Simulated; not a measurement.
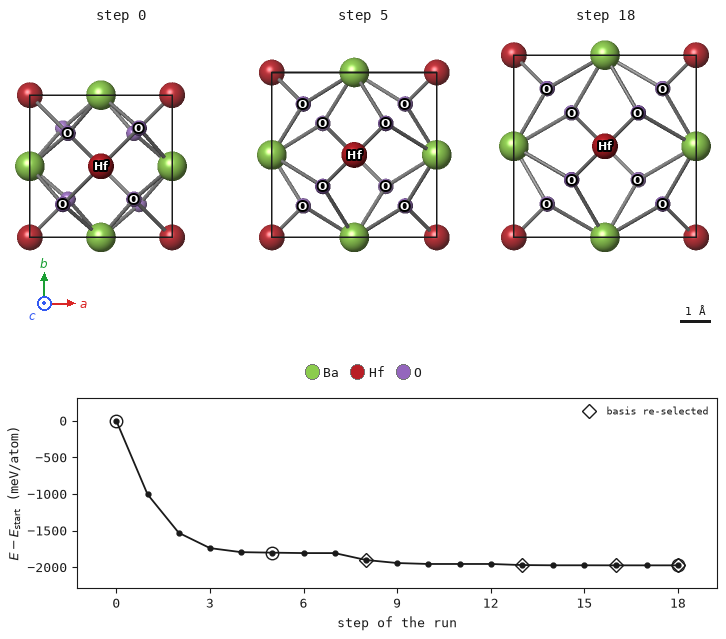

Frames of a relaxation of crystalline Ba2HfO4 (built on the Cu2HgI4-121 type type), marked on the history of the run. The picture is a ball-and-stick view of the conventional cell (2 times the calculation's cell), seen along the c axis. Lengths and directions refer to the drawn axes.

Theory: DFT, PBEsol, plane waves, PAW. Set-up: plane-wave cutoff 420 eV; k-point mesh 6 × 6 × 6; occupations fermi dirac; smearing width 0.03 eV; no spin polarisation; cell and atoms relaxed; force threshold 0.01 eV/Å; at most 120 steps.

Describe the path.

Answer. Over 14 accepted moves (18 points after the start) the energy falls by 1973 meV per atom. The largest force component goes from 8.4 to 0.0027 eV/Å. Pressure: 33.89 GPa at the start and 0.00 GPa at the end. The SCF was repeated 4 times at an unchanged geometry on a basis and grid sized afresh for the cell, which shifted the energy by 94.0 meV per atom at most. The largest moves relative to the cell, 0.76 Å, are those of O atoms. Ba and Hf stay in place. The drawn cell changes as follows: a = b 4.843 → 6.205 Å (+28.1 %), c 10.004 → 9.089 Å (−9.2 %); the volume changes by +49.1 %. Among the contacts that change: Ba–Ba 3.425 → 4.388 Å, Ba–O 2.076 → 2.555 Å, Ba–Hf 3.481 → 3.846 Å, Hf–O 2.271 → 1.948 Å. Bond angles that change, for instance: O–Ba–O 111.6° → 125.4°, Ba–O–Hf 106.3° → 116.6°, Ba–O–Ba 111.1° → 118.3°. The space group stays I-42m (No. 121). Energy changes below include the shifts from bases selected anew. From step 0 to 5: O atoms move most (0.65 Å), volume +39.9 %, energy −1800 meV per atom. From step 5 to 18: O atoms move most (0.10 Å), volume +6.6 %, energy −173 meV per atom.

| step | E − E(0), meV/atom | largest force component, eV/Å | pressure, GPa | volume, Å³/atom | note |
| --- | --- | --- | --- | --- | --- |
| 0 | 0.00 | 8.3905 | 33.89 | 16.761 |  |
| 1 | -1003.49 | 4.7584 | 15.81 | 17.865 |  |
| 2 | -1528.93 | 1.3349 | 14.10 | 18.490 |  |
| 3 | -1737.62 | 0.4719 | 7.59 | 20.897 |  |
| 4 | -1793.01 | 0.3098 | -0.84 | 22.960 |  |
| 5 | -1799.83 | 0.3876 | -0.01 | 23.443 |  |
| 6 | -1805.59 | 0.0346 | 0.20 | 22.936 |  |
| 7 | -1805.89 | 0.0056 | -0.01 | 23.081 |  |
| 8 | -1899.90 | 0.0185 | 4.44 | 23.081 | same geometry, new basis |
| 9 | -1941.50 | 0.0724 | 2.39 | 24.096 |  |
| 10 | -1954.55 | 0.0337 | 0.15 | 24.903 |  |
| 11 | -1954.49 | 0.0188 | -0.03 | 24.939 |  |
| 12 | -1954.43 | 0.0010 | 0.00 | 24.960 |  |
| 13 | -1969.26 | 0.0007 | 0.49 | 24.960 | same geometry, new basis |
| 14 | -1972.39 | 0.0031 | 0.09 | 24.987 |  |
| 15 | -1972.30 | 0.0057 | -0.02 | 25.048 |  |
| 16 | -1973.02 | 0.0053 | 0.01 | 25.048 | same geometry, new basis |
| 17 | -1973.21 | 0.0026 | 0.00 | 24.997 |  |
| 18 | -1973.12 | 0.0027 | 0.00 | 24.997 | same geometry, new basis |

The PBEsol relaxation behind this (7 atoms in its input) took 1.7 min of wall time on 4 threads of Intel Xeon Platinum 8259CL (Skylake/Cascade Lake), with a peak memory of 0.67 GiB. Command: `dft run input.yaml --threads 4 --pin off --max-ram 4608MiB --backend cpu --events-out ev --progress --plain --runs-dir out`. The host was shared, so the time is rough. The program was a development build.
